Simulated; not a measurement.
Structure (in its standard cell), the end point of a relaxation with the program, DFT r2SCAN, scalar-relativistic, plane waves, PAW; the starting structure was generated, so it need not be a known form of this composition:

```cif
data_structure
_symmetry_space_group_name_H-M 'Fd-3m:1'
_symmetry_Int_Tables_number 227
_cell_length_a 5.7904
_cell_length_b 5.7904
_cell_length_c 5.7904
_cell_angle_alpha 90.000
_cell_angle_beta 90.000
_cell_angle_gamma 90.000
_cell_volume 194.14
loop_
_atom_site_label
_atom_site_type_symbol
_atom_site_symmetry_multiplicity
_atom_site_Wyckoff_symbol
_atom_site_fract_x
_atom_site_fract_y
_atom_site_fract_z
_atom_site_occupancy
W1 W 8 b 0.50000 0.00000 0.00000 1
```

> Predict the [211] zone-axis pattern (120 kV, kinematic, B = 0.8 Å²).

The spots form a rectangular net whose two shortest vectors correspond to d = 3.34 Å and 2.05 Å, 90.0° apart. They are -1 1 1 and 0 -2 2. The pattern has symmetry 2mm. The lattice centring (F) removes all reflections that break h + k = 2n, h + l = 2n; a glide plane extinguishes reflections such as 2 -4 0, 2 0 -4; reflections such as 2 -2 -2, 2 -6 2, 2 2 -6 are allowed by the space group but vanish because the atoms sit on special positions.

Strongest reflections with d > 0.80 Å, one of each family (|F|² from tabulated Gaussian fits of the electron scattering factors, times a small damping for the curvature of the Ewald sphere):

```json
{"hkl": "1 -1 -1", "d (Å)": "3.343", "I (strongest = 100)": "100"}
{"hkl": "0 2 -2", "d (Å)": "2.047", "I (strongest = 100)": "93"}
{"hkl": "1 1 -3", "d (Å)": "1.746", "I (strongest = 100)": "34"}
{"hkl": "0 4 -4", "d (Å)": "1.024", "I (strongest = 100)": "18"}
{"hkl": "3 -3 -3", "d (Å)": "1.114", "I (strongest = 100)": "11"}
{"hkl": "4 -4 -4", "d (Å)": "0.836", "I (strongest = 100)": "9"}
```

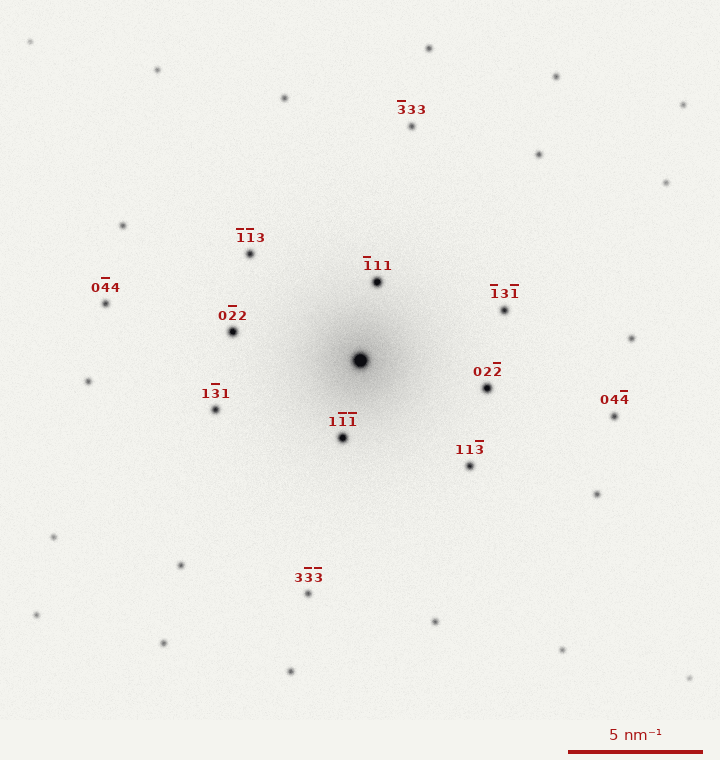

Calculated pattern, seen from the source side with [211] pointing towards the source.

Timing: the r2SCAN cell relaxation behind this (2 atoms in its input) took 29 s of wall time on one thread (processor not recorded). The program was a development build.
